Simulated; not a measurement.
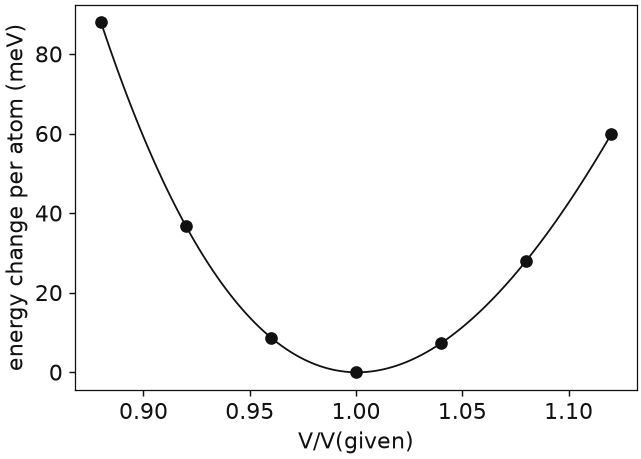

Plotted: energy change per atom against V/V(given) for B, space group Pm-3m (No. 221).

The given structure:
```yaml
crystal:
  lattice:
    - [1.87629, 0.00000, 0.00000]
    - [0.00000, 1.87629, 0.00000]
    - [0.00000, 0.00000, 1.87629]
  atoms:
    - { symbol: B, position: [0.00000, 0.00000, 0.00000] }
```

How it was computed, with an electronic-structure code: plane-wave DFT, scalar-relativistic PAW made under PBE with cores redone for the functional, no dispersion; the given relaxed cell is scaled uniformly, energy at zero smearing counts from the unscaled cell, pressure at the given Fermi-Dirac smearing is positive in compression. Level: PBEsol, no spin polarisation.

- wave cutoff: 420 eV
- smearing width: 0.1 eV
- k mesh: 19×19×19

V(given) is 6.61 Å³/atom.

This calculation gives: equilibrium volume 6.61 Å³/atom and bulk modulus 242 GPa.

Now the level changes from PBEsol to BLYP, each curve being scaled from that level's own relaxed cell. The second calculation uses k mesh 18×18×18. Predict the effect.

The equilibrium volume rises from 6.61 to 6.94 Å³/atom (+5.0 %) and the bulk modulus falls from 242 to 208 GPa (−14 %).

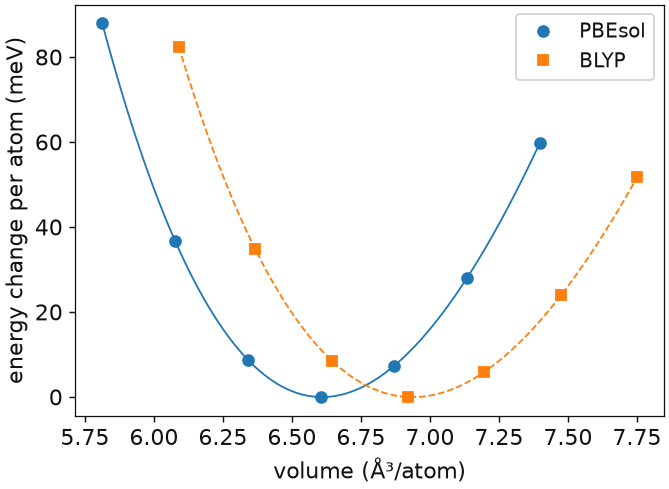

The two results together.

V0 and the bulk modulus come from third-order Birch–Murnaghan fits.

Wall times: PBEsol equation of state (7 runs), 0.48 to 0.65 s each on 2 threads of Arm Neoverse V2; BLYP equation of state (7 runs), 0.76 to 1.4 s each on 2 threads (processor not recorded). The times give a sense of scale, and aren't a controlled comparison. Some hosts were shared, so the times are rough. The program was a development build.
